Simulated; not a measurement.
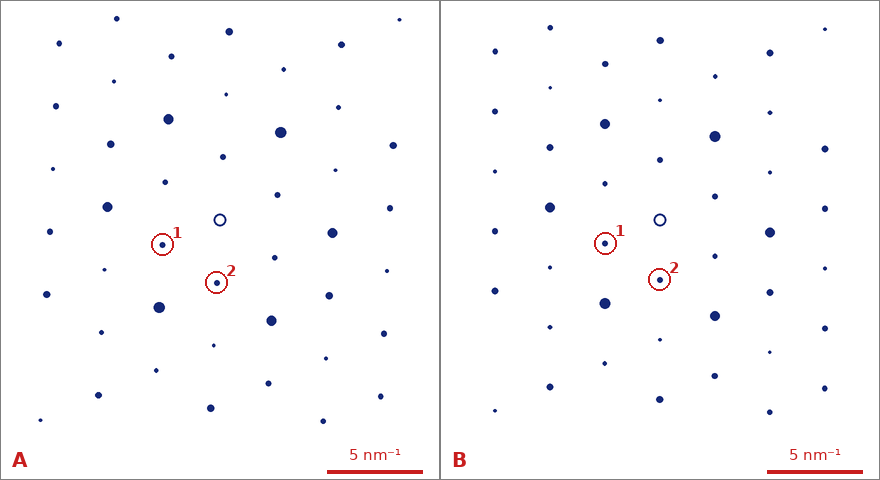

Kinematic electron diffraction patterns (120 kV, B = 0.5 Å², same scale) along [010] of the run's own cell, for the start and the end of one relaxation of NiCl2 with DFT, PAW plane waves, r2scan. k mesh 4×4×6. The start is a generated model structure, and the relaxation ends in the nearest stationary point of its symmetry, not necessarily the ground state. Spot 1 is -1 0 1 and spot 2 is 1 0 1 in both.

Start structure:

```yaml
crystal:
  lattice:
    - [5.74809, 0.00000, 0.00000]
    - [0.00000, 5.74809, 0.00000]
    - [0.00000, 0.00000, 3.77851]
  atoms:
    - { symbol: Ni, position: [0.00000, 0.00000, 0.00000] }
    - { symbol: Ni, position: [0.50000, 0.50000, 0.50000] }
    - { symbol: Cl, position: [0.30400, 0.30400, 0.00000] }
    - { symbol: Cl, position: [0.69600, 0.69600, 0.00000] }
    - { symbol: Cl, position: [0.80400, 0.19600, 0.50000] }
    - { symbol: Cl, position: [0.19600, 0.80400, 0.50000] }
```

> Which pattern belongs to the start structure, and which to the relaxed one?

B is the start: its cell gives d(1) = 3.157 Å, d(2) = 3.157 Å and an angle of 66.6°. A is the relaxed structure, with d(1) = 3.008 Å (-4.7 %), d(2) = 3.008 Å (-4.7 %) and 63.9°.

> What did the relaxation do to the structure and the energy?

The volume changed by -8.2 % to 19.09 Å³ an atom; the fractional coordinates hardly changed; the space group stayed P4_2/mnm (No. 136); the free energy fell by 39 meV an atom. Relaxed cell: a = 5.685 Å, b = 5.685 Å, c = 3.544 Å, α = 90.00°, β = 90.00°, γ = 90.00°.

Cost: the run behind this (6 atoms in its input) took 3.8 min (wall time) on 2 threads of Arm Neoverse V1. Launch command: `dft run input.yaml --threads 2 --pin off --max-ram 4096MiB --backend cpu --events-out ev --progress --plain --runs-dir out`. The host was shared, so the time is rough. The program was a development build.
